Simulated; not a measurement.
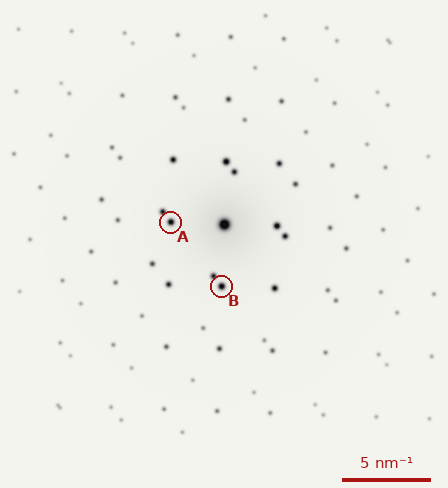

Kinematic zone-axis pattern, calculated for 200 keV electrons with B = 0.5 Å². Two individuals of a reflection twin are superposed (a geometric construction: whether this twin forms is not tested; the second individual is smaller and so fainter). Crystal: LaC₂, space group I4/mmm (No. 139), a = 3.95 Å, c = 6.57 Å, zone axis [110]. Structure: the geometry relaxed at fixed volume with DFT r2SCAN, scalar-relativistic, plane waves, PAW.

In the first individual spot A is 0 0 -2 and spot B is -1 1 0.

> Find the twin plane.

(1-1-2). The spot positions of the combined pattern are mirror-symmetric about the row through 1 -1 -2 (d = 2.130 Å), which both individuals share, while a single individual has only symmetry 2mm without that mirror line. Friedel's law adds a mirror line at right angles, along which no low-index reflection lies.

> Which other reflections coincide?

Within the frame only the reflections of the common row coincide.

The r2SCAN fixed-volume relaxation behind this (3 atoms in its input) took 59 s on 4 threads of AMD EPYC (Zen 3), with a peak memory of 0.66 GiB. The host was shared, and the program was a development build.
